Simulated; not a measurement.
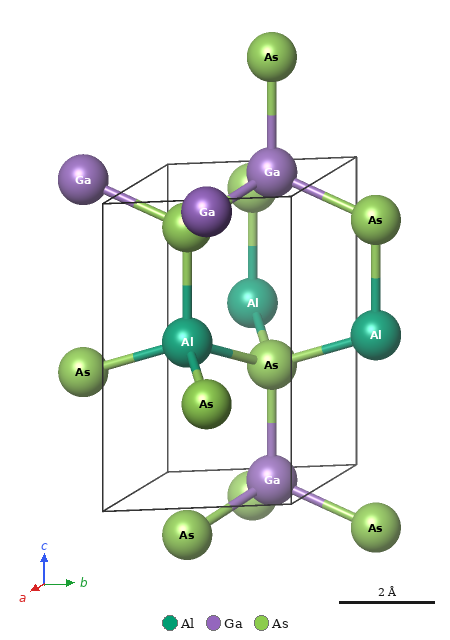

Drawn in the ball-and-stick manner and seen slightly off an axis. The parallelepiped is the simulation cell. Atoms outside the box are added where they are bonded to one inside.

```
CELL_PARAMETERS angstrom
4.04568 0.00000 0.00000
-2.02284 3.50366 0.00000
0.00000 0.00000 6.65959
ATOMIC_POSITIONS crystal
Al 0.66667 0.33333 0.49881
Ga 0.33333 0.66667 0.00077
As 0.33333 0.66667 0.37536
As 0.66667 0.33333 0.87306
```

Calculation details: unnamed code, DFT PBE, scalar-relativistic, plane waves, PAW; 420 eV cutoff, 12×12×4 k-mesh, Gaussian smearing of 0.02 eV, no spin polarisation.

> List the Bader charges.

Al +1.95 e; Ga +0.69 e; As -1.64 to -1.00 e.

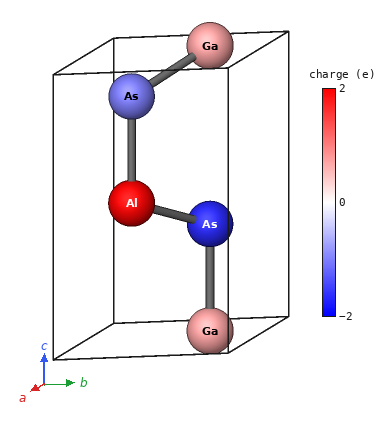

The atoms coloured by those charges.

The structure comes from a structure type filled with these elements by a generator (whether the compound takes this form wasn't checked). Earlier steps of the study may have refined or changed the cell and positions. It was run through an electronic-structure code as a DFT input.

Cost: the PBE single point behind this (4 atoms in its input) took 2 min (wall time) on one thread of Intel Xeon at 2.7 GHz, with a peak memory of 0.65 GiB. The host was shared, so the time is rough. The program was a development build.
